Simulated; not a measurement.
Be5ZnTe6

```
Be Zn Te
1.0
     4.05711    0.00000    0.00000
     0.00000    4.05711    0.00000
     0.00000    0.00000   17.32445
Be Zn Te
5 1 6
Direct
  0.00000 0.00000 0.82376
  0.00000 0.00000 0.17624
  0.50000 0.50000 0.33825
  0.00000 0.00000 0.50000
  0.50000 0.50000 0.66175
  0.50000 0.50000 0.00000
  0.50000 0.00000 0.09635
  0.00000 0.50000 0.25734
  0.50000 0.00000 0.41914
  0.00000 0.50000 0.58086
  0.50000 0.00000 0.74266
  0.00000 0.50000 0.90365
```

Space group P-4m2; a structure generated by program, which may or may not match a known phase.

All numbers below come from DFT PBE, scalar-relativistic, plane waves, PAW.

Core electrons are frozen (PAW), and the valence fields are smoothed inside the atomic spheres.

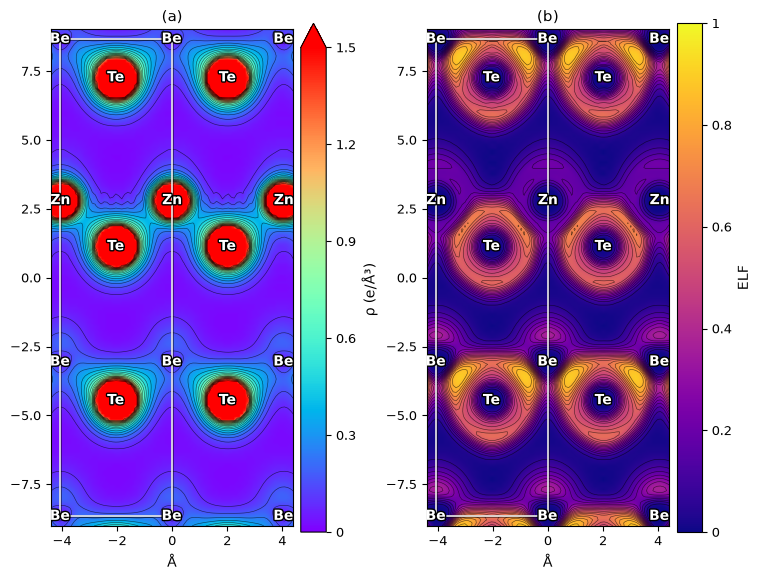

Figure 1. (a) valence charge density (pseudo); (b) electron localisation function on the (010) plane of the conventional cell.

### What do the fields say about this system?

- The plane passes through Be, Zn and Te nuclei.
- Be–Te (2.47 Å): ρ is about 0.49 e/Å³ halfway; the ELF peaks at about 0.90 between the atoms (a covalent bond).
- Zn–Te (2.63 Å): ρ is about 0.42 e/Å³ halfway; the ELF is about 0.65 at the midpoint.
- Between the atoms the lowest density in this plane is 0.01 e/Å³.

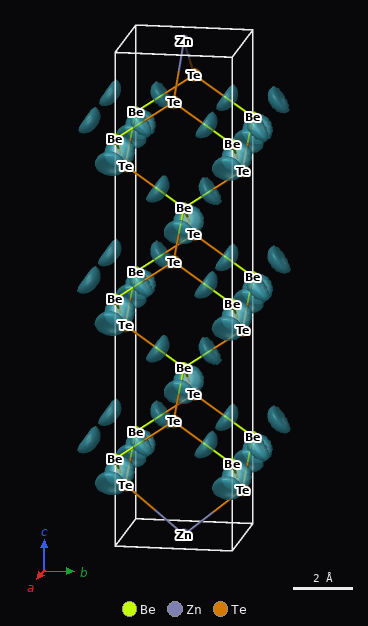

Figure 2. Isosurface of the electron localisation function at 0.8 (cyan), seen slightly off an axis. Only the valence region is drawn (cores and ρ < 0.01 e/Å³ removed). Sticks mark near contacts.

### What do the ELF domains correspond to?

At this value the surface marks out 20 regions between bonded Be–Te atoms (shared pairs), counted in one cell of 12 atoms. Regions shared between cells count once. Along the contacts the grid gives the following. Be–Te (2.46 Å): the ELF peaks at about 0.90 between the atoms: a covalent bond.

### Metal or insulator at this level of theory?

It is gapped, with a Kohn–Sham gap of 1.9 eV on the k-point mesh, an upper bound to the gap of this method.

Run time: the PBE single point behind this (12 atoms in its input) needed 9.6 min of wall time on one thread of Intel Xeon at 2.5 GHz (Skylake/Cascade Lake), with a peak memory of 1.5 GiB. Command: `dft run input.yaml --threads 1 --pin off --max-ram 2560MiB --backend cpu --events-out ev --progress --plain --runs-dir out`. The host was shared, and the program was a development build.
